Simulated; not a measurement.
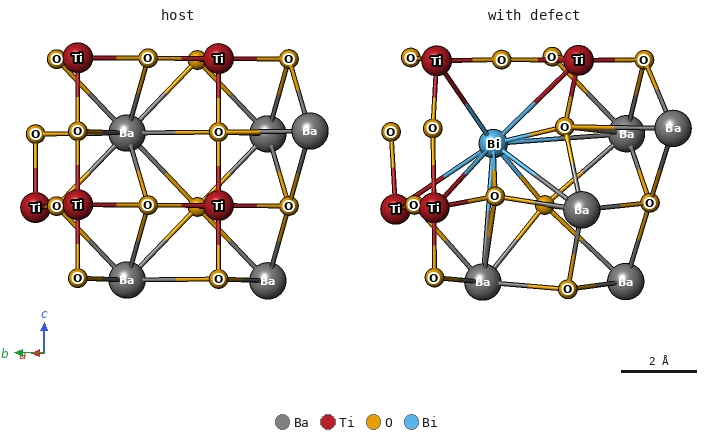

Left: perfect BaTiO3. Right: the same region with a pair of point defects, after relaxing the atoms in a supercell of 40 sites. Style: ball-and-stick. Shown: the atoms within 5.0 Å of one point, in a slice 4.2 Å thick across the line of sight, from a free direction.

Computed with DFT, PBEsol, PAW, plane waves. (plane-wave cutoff 420 eV; k-point mesh 1 × 1 × 1; mesh shifted by (0.25, 0.25, 0.25); collinear spin) Fermi-Dirac smearing of 0.01 eV. The axes drawn are those of the host's conventional cell.

**What kind of defect was made?**

A barium atom is replaced by bismuth and a titanium atom is replaced by barium, the two sites 3.4 Å apart.

The charge state of the cell is 0.

**What does the relaxation do around it?**

In the host the Ba atom has 12 O at 2.81 Å; the Bi atom ends with 4 O at 2.18 to 2.52 Å. In the host the Ti atom has 6 O at 1.99 Å; the Ba atom ends with 6 O at 2.26 to 2.58 Å. Of the host's atoms, an oxygen atom moves furthest from its site, by 1.06 Å. The Bi atom itself moves 0.42 Å from where it was put. The Ba atom itself moves 0.52 Å from where it was put. The cell's net moment is 1.00 μB.

Limits of the set-up: the periodic images lie only 7.9 Å apart, so the values are limited by the cell's size.

Run time: the PBEsol relaxation behind this (40 atoms in its input) took 32 s of wall time on one NVIDIA GB300 GPU, with 8 threads of Arm Neoverse V2. The command was `dft run in.yaml --threads 8 --pin off --max-ram 118750MiB --runs-dir r --events-out ev --progress --plain --backend cuda --devices 0,`. The machine was shared, and the program was a development build.
